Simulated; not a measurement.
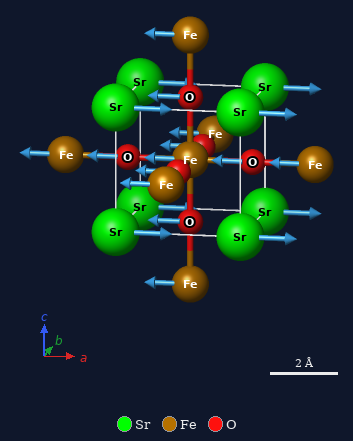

The lowest optical mode of a crystal of SrFeO3 (a generated structure), space group Pm-3m (No. 221), at the zone centre. Displacements are drawn as blue arrows; their common scale and sign are arbitrary. A ball-and-stick model of the cell of the calculation, seen slightly off an axis. Only the shorter bonds are drawn.

All numbers below come from DFT PBE, scalar-relativistic, plane waves, PAW.

The input:
```yaml
crystal:
  lattice:
    - [3.8424210753, 0.0, 0.0]
    - [0.0, 3.8424210753, 0.0]
    - [0.0, 0.0, 3.8424210753]
  atoms:
    - { symbol: Sr, position: [0.0, 0.0, 0.0] }
    - { symbol: Fe, position: [0.5, 0.5, 0.5], spin: 2.96 }
    - { symbol: O, position: [0.5, 0.0, 0.5], spin: 0.17 }
    - { symbol: O, position: [0.5, 0.5, 0.0], spin: 0.17 }
    - { symbol: O, position: [0.0, 0.5, 0.5], spin: 0.17 }
basis:
  ecutwfc: 420
kpoints:
  mp_grid: { grid: [10, 10, 10] }
hamiltonian:
  xc: pbe
scf:
  occupations: { method: gaussian, width: 0.2 }
output:
  eigenvalues: true
  populations: true
magnetization:
  spin_polarized: true
phonons:
  method: dfpt
  eigenvectors: true
```

Launched with:
```bash
dft run input.yaml --threads 1 --pin off --max-ram 2560MiB --backend cpu --events-out ev --progress --plain --runs-dir out
```

The frequencies depend somewhat on the k-mesh and the smearing.

Question: Is this crystal at a minimum with respect to the drawn distortion?

Answer: Yes: this softest mode has a real frequency, and so have all others here. That speaks for this wave vector alone: the rest of the zone wasn't checked in this run. This is the T₁u mode (triply degenerate; one member of the set is drawn) at 155 cm⁻¹, the lowest optical level, infrared-active by symmetry. The Sr sublattice moves against the O and Fe sublattices, along a; the kinetic energy is shared as Sr 54 %, Fe 24 %, O 22 %. The crystal is a metal, so free carriers screen the infrared response.

Cost: a run of the PBE phonon calculation behind this took 7.3 min of wall time on one thread of Arm Neoverse V1, with a peak memory of 1.7 GiB. The host was shared, so the time is rough. The program was a development build.
